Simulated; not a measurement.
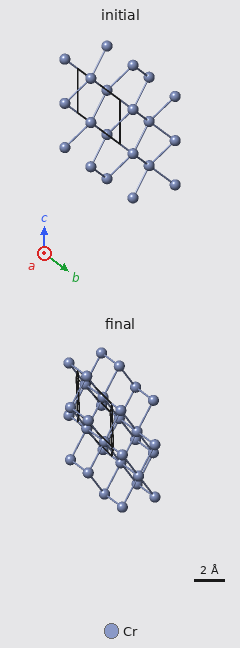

The structure of a crystal of Cr (built on the random type) (coarse preliminary run) before (top) and after (bottom) a relaxation, at one scale.

A ball-and-stick model of the cell of the calculation, repeated 1 × 2 × 1 with one cell outlined, seen along the a axis.

Case: random cell with space group Immm (No. 71).

Level of theory: DFT PBE, scalar-relativistic, plane waves, PAW.

Input file:
```yaml
crystal:
  lattice:
    - [-1.7261456441, 1.7303803371, 2.666995366]
    - [1.7261456441, -1.7303803371, 2.666995366]
    - [1.7261456441, 1.7303803371, -2.666995366]
  atoms:
    - { symbol: Cr, position: [0.69186, 0.69186, 0.0], spin: 3.0 }
    - { symbol: Cr, position: [0.30814, 0.30814, 0.0], spin: 3.0 }
basis:
  ecutwfc: 420
kpoints:
  mp_grid: { grid: [8, 8, 8] }
hamiltonian:
  xc: pbe
scf:
  occupations: { method: gaussian, width: 0.1 }
  lower_state_search: "off"
output:
  forces: true
  stress: true
  eigenvalues: true
  populations: true
magnetization:
  spin_polarized: true
relax:
  adjacent_minimum: "off"
  f_tol: 0.04
  max_steps: 70
  cell: { stress_tol: 0.4 }
```

Summarise the run.

Answer. After 14 accepted moves (17 points after the start) the energy has fallen by 585 meV per atom. The largest force component goes from 0.38 to 0.00015 eV/Å. Pressure: −18.06 GPa at the start and 0.19 GPa at the end. The line search rejected the trial step at point 11 of the run, counted from 0. At 2 points the geometry stayed and the basis and grid were re-selected for the new cell (energy shift of 6.8 meV per atom at most each time). The largest moves relative to the cell, 0.26 Å, are those of Cr1 and Cr2. Cr1 goes along [1 1 0]. The volume changes by −22.8 %, with a = b = c 3.618 → 3.324 Å (−8.1 %), α 123.0° → 132.7°, β 122.8° → 103.8°, γ 85.0° → 94.8°. Among the contacts that change: Cr1–Cr2 3.287 → 2.251 Å, Cr1–Cr1 3.452 → 2.667 Å, Cr1–Cr2 (another image) 2.047 → 2.251 Å, Cr1–Cr2 (another image) 2.522 → 2.446 Å. New near contacts form: Cr1–Cr2 (3.29 → 2.25 Å). Among the angles between lasting bonds that change: Cr2–Cr1–Cr2 151.5° → 180.0°, Cr2–Cr1–Cr2 86.7° → 113.9°, Cr2–Cr1–Cr2 86.4° → 66.1°. The space group (tolerance 0.01 Å) goes from I4/mmm (No. 139) to Cmmm (No. 65). The program noted that the starting moments weren't kept.

The PBE cell relaxation behind this (2 atoms in its input) needed 88 s of wall time on one thread (processor not recorded). The program was a development build.
